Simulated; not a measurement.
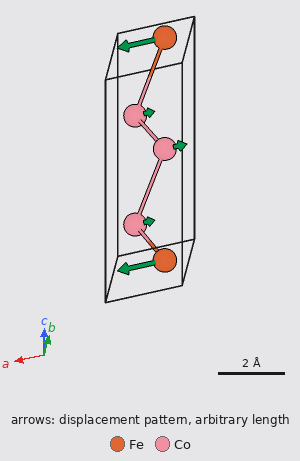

The lowest optical mode of solid FeCo$_{3}$ (a generated structure), space group P-6m2 (No. 187), at the zone centre. The green arrows are the displacements of the atoms (eigenvector over the root of the mass), of arbitrary overall length and sign. A ball-and-stick model of the cell of the calculation, seen from a free direction.

These are results of DFT PBE, scalar-relativistic, plane waves, PAW, not measurements. Settings: plane-wave cutoff 420 eV; k-point mesh 24 × 24 × 6; occupations gaussian; smearing width 0.2 eV; collinear spin.

The frequencies depend somewhat on the k-mesh and the smearing.

Question: Is the structure stable against all modes at this point?

Answer: Yes: this softest mode has a real frequency, and so have all others here. That speaks for this wave vector alone: the rest of the zone isn't judged here. This is the E′ mode (doubly degenerate; one member of the set is drawn) at 53 cm⁻¹, the lowest optical level, infrared- and Raman-active by symmetry. The Fe sublattice moves against the Co (1d) and Co (2i) sublattices, along a; the kinetic energy is shared as Fe 76 %, Co 24 %. In this calculation the crystal has no gap, so free carriers would screen its infrared response.

Time and hardware: the PBE phonon run behind this took 33 min on 4 threads of Intel Xeon at 2.7 GHz, with a peak memory of 5.8 GiB. Launch command: `dft run input.yaml --threads 4 --pin off --max-ram 8192MiB --backend cpu --events-out ev --progress --plain --runs-dir out`. The host was shared, so the time is rough. The program was a development build.
